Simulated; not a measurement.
System: Cs₃Bi, space group Fm-3m (No. 225), 4 atoms in the primitive cell, relaxed with r2SCAN; cubic a = 9.360 Å. Starting point: PBE, built-in PAW set, no spin polarisation, no spin-orbit coupling, 2×2×2 k mesh, 420 eV cutoff, fixed occupations. Many-body step: G0W0 with empty bands 333, screening cutoff 80 eV and frequency treatment contour deformation.

In PBE the smallest gap over these k points is 0.25 eV, with direct gaps of 0.64 eV at Γ, 1.04 eV at X and 2.59 eV at L.

Q: What does G0W0 give?

A: Over the k points that were corrected, the smallest gap goes from 0.25 eV in PBE (X to Γ) to 0.68 eV in G0W0 (X to Γ), a change of +0.43 eV. Counted from the valence top, the lowest empty level moves by +0.43 eV at Γ, +0.44 eV at X and +0.48 eV at L: a spread of 0.05 eV on a mean of 0.45 eV, so one scissor shift describes this level well. The quasiparticle weight (renormalisation factor) lies between 0.69 and 0.71 for the top filled and first empty levels.

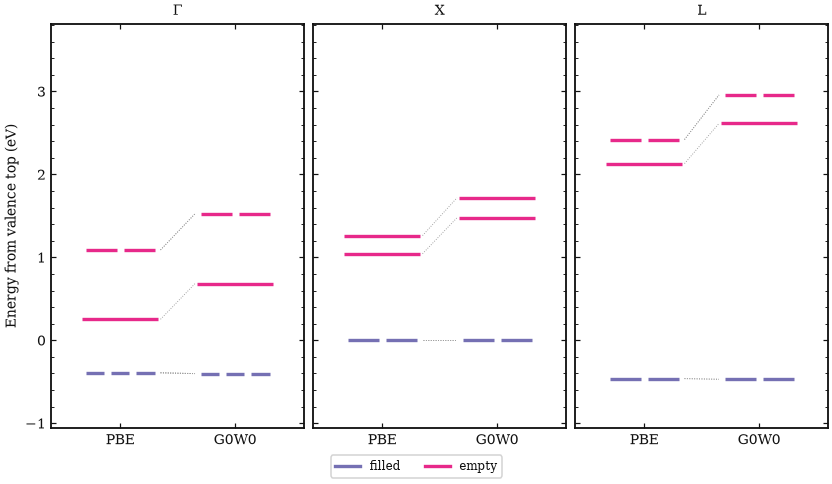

Levels at Γ, X and L in PBE and in G0W0, each set counted from its own valence top. Degenerate partners of corrected states are drawn at the same energy.

| k point | PBE direct gap (eV) | G0W0 direct gap (eV) |
| --- | --- | --- |
| Γ | 0.64 | 1.08 |
| X | 1.04 | 1.48 |
| L | 2.59 | 3.08 |

The k mesh is coarse (spacing up to 0.58 Å⁻¹), so the values aren't converged. The GW screening of so narrow a gap isn't settled on this k mesh. Spin-orbit coupling is left out, which matters for Bi and Cs. The cell was built by a generator and needn't be a form met in nature. Bands, cutoffs and mesh are finite, so these values aren't at the basis limit.

Time and hardware: the run behind this (4 atoms in its input) needed 27 s (wall time) on 2 threads of Arm Neoverse V1, with a peak memory of 0.86 GiB. The command was `dft run input.yaml --threads 2 --pin off --max-ram 3686MiB --backend cpu --events-out ev --progress --plain --runs-dir out`. The host was shared, and the program was a development build.
